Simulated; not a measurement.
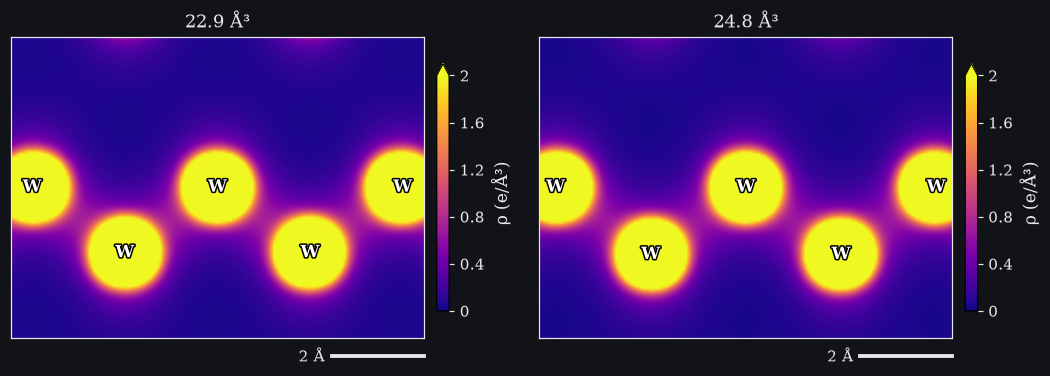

W. The valence electron density of cells scaled evenly to different volumes (given per atom above each panel), on the (11̄0) plane of each (indices in the axes of the cell below), at one length scale and on one colour scale.

A generated structure, not necessarily the stable one.

Method: DFT, PBEsol, plane waves (420 eV) with PAW, scalar-relativistic.

The density is the valence pseudo-density of a PAW calculation; it isn't the true density close to the nuclei.

The largest cell:

```yaml
crystal:
  lattice:
    - [0.00000, 2.91714, 2.91714]
    - [2.91714, 0.00000, 2.91714]
    - [2.91714, 2.91714, 0.00000]
  atoms:
    - { symbol: W, position: [0.12500, 0.12500, 0.12500] }
    - { symbol: W, position: [0.87500, 0.87500, 0.87500] }
```

| volume (Å³/atom) | W–W contact in the plane (Å) | ρ at its midpoint (e/Å³) | pressure (GPa) | 
| --- | --- | --- | --- |
| 22.91 | 2.460 | 0.728 | 5.7 | 
| 23.87 | 2.494 | ? | ? | 
| 24.82 | 2.526 | 0.665 | −4.7 | 

> Estimate the missing row, and compare with the calculation.

Over the known rows ln ρ falls by 1.37 per Å of W–W distance (the line through the two), which gives 0.695 e/Å³ at 2.494 Å; the calculation gives 0.696 e/Å³. For the pressure, a straight line in volume between the neighbouring rows gives 0.5 GPa; the calculation gives 0.0, lower because pressure rises ever faster on compression.

Time and hardware: 3 timed runs behind this (PBEsol equation of state; inputs of 2 atoms) needed 1.6 s of wall time each, on 2 threads (processor not recorded). The program was a development build.
